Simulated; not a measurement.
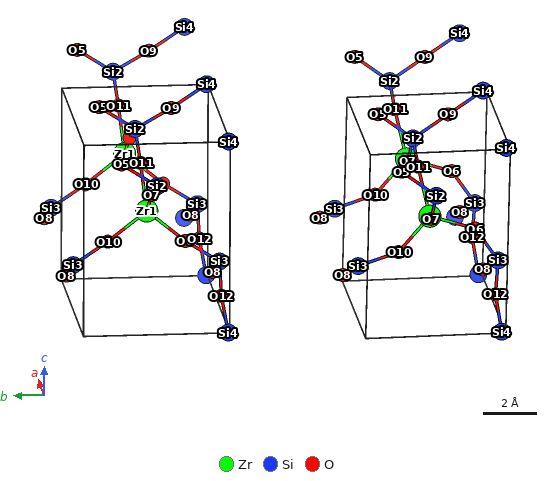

Two geometries of crystalline ZrSi₃O₈ (a generated structure, set up in P1) (coarse preliminary run), drawn at one scale. One is the start of a relaxation, the other its converged end. A ball-and-stick model of the cell of the calculation, repeated 2 × 1 × 1 with one cell outlined, seen from a free direction.

Method: DFT PBE, scalar-relativistic, plane waves, PAW. Set-up: plane-wave cutoff 420 eV; k-point mesh 4 × 4 × 2; occupations gaussian; smearing width 0.1 eV; no spin polarisation; cell and atoms relaxed; force threshold 0.025 eV/Å; at most 60 steps.

Question: Which of the two is the end point?

Answer: The right one is the relaxed one. O7 moves most relative to the cell: 0.74 Å along [−3 1 −2]. Largest moves by element: O 0.74 Å, Si 0.22 Å, Zr 0.15 Å. The drawn cell changes as follows: a 5.469 → 5.380 Å (−1.6 %), b 5.641 → 5.386 Å (−4.5 %), c 7.994 → 7.650 Å (−4.3 %), α 87.4° → 90.0°, β 90.9° → 90.0°, γ 90.5° → 89.2°; the volume changes by −10.0 %. Near-neighbour distances that change, for instance: Si4–O5 1.773 → 1.627 Å, Si2–O11 1.507 → 1.626 Å, Si3–O12 1.528 → 1.631 Å, Si2–O5 1.703 → 1.629 Å. Bond angles that change, for instance: Zr1–O11–Si2 172.8° → 141.0°, Zr1–O10–Si3 172.2° → 141.2°, Zr1–O7–Si2 173.4° → 144.2°. The space group, which depends on the tolerance, stays P1 (No. 1). After 11 accepted moves (16 points after the start) the energy has fallen by 1.360 eV per cell of the calculation. Largest force component: 5.1 eV/Å at the start, 0.015 eV/Å at the end. The pressure goes from 0.03 to −0.12 GPa. The line search rejected the trial steps at points 8, 10, 12 of the run, counted from 0. The SCF was repeated twice at an unchanged geometry on a basis and grid sized afresh for the cell, which shifted the energy by 31.5 meV per cell of the calculation at most. Cost: 6.7 min on 1 thread of Arm Neoverse V1, with other jobs on the host, peak memory 0.51 GiB.
